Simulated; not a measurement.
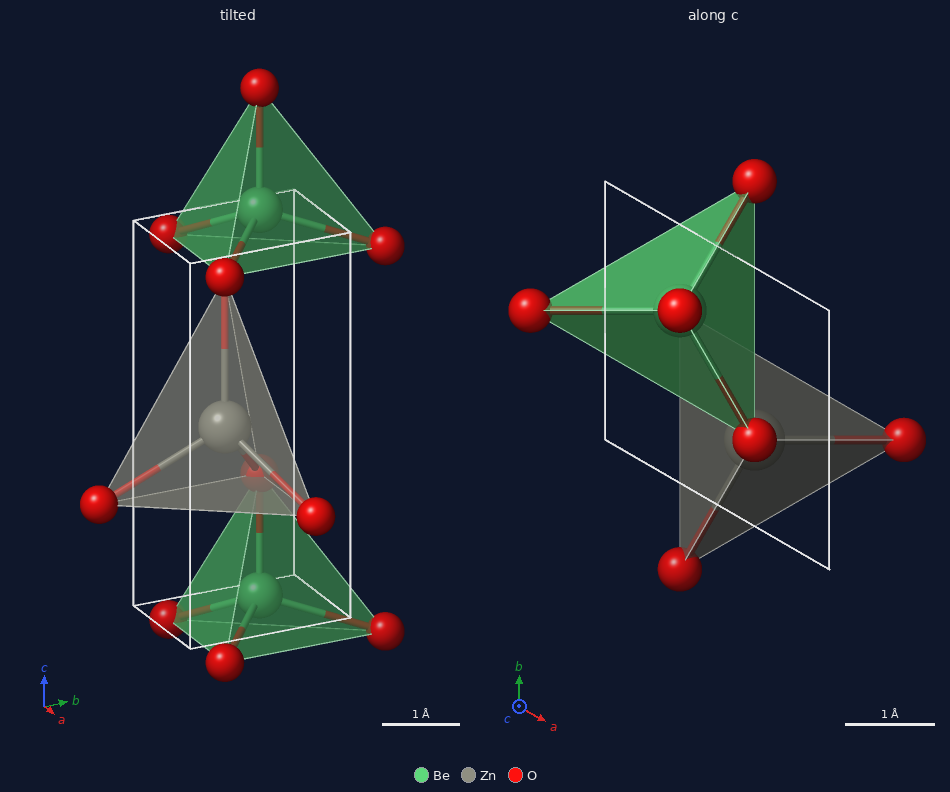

Polyhedral drawing of the structure, looking slightly off an axis and along the c axis. One conventional unit cell is outlined, and atoms on its boundary appear in each equivalent place. Some atoms of the next cells are drawn as well.

BeZnO2, space group P3m1 (No. 156), a = 2.933 Å, b = 2.933 Å, c = 5.127 Å, α = 90.00°, β = 90.00°, γ = 120.00°. The model was built from a structure type filled with these elements by a generator (whether the compound takes this form wasn't checked). The cell was then strained or its atoms displaced on purpose. The program was used for an electronic-structure calculation on it.

This one geometry was computed with an electronic-structure code (DFT, plane waves, PAW) at three levels of theory: HSE06, PBE and r2SCAN. It was relaxed with r2SCAN and then strained.

Which level gives the highest pressure at this volume, and what does that say about its equilibrium volume?

Answer. Highest: PBE (-1.2 GPa), which points to the largest equilibrium volume. Lowest, with the smallest volume: r2SCAN (-6.9 GPa). Levels within 0.5 GPa of each other can't be told apart.

How does the band gap change with the level of theory?

Answer. PBE: a gap of 2.01 eV, direct; r2SCAN: a gap of 2.51 eV, direct; HSE06: a gap of 3.72 eV, direct.

Collect the results in a table.

Answer.
| level | cutoff (eV) | k-mesh of the run's cell | gap (eV) | pressure (GPa) |
| --- | --- | --- | --- | --- |
| HSE06 | 420 | 9×9×4 | 3.72 | -6.3 |
| PBE | 420 | 12×12×6 | 2.01 | -1.2 |
| r2SCAN | 500 | 12×12×6 | 2.51 | -6.9 |

Gaps are taken on the k-mesh, the band path or extra points of each run.

Wall times with 4 atoms in the input: PBE single point, 2.3 s; r2SCAN single point, 5.4 s; HSE06 single point, 65 s. They ran on 4 threads (processor not recorded). Each time covers all that its run computed. The program was a development build.
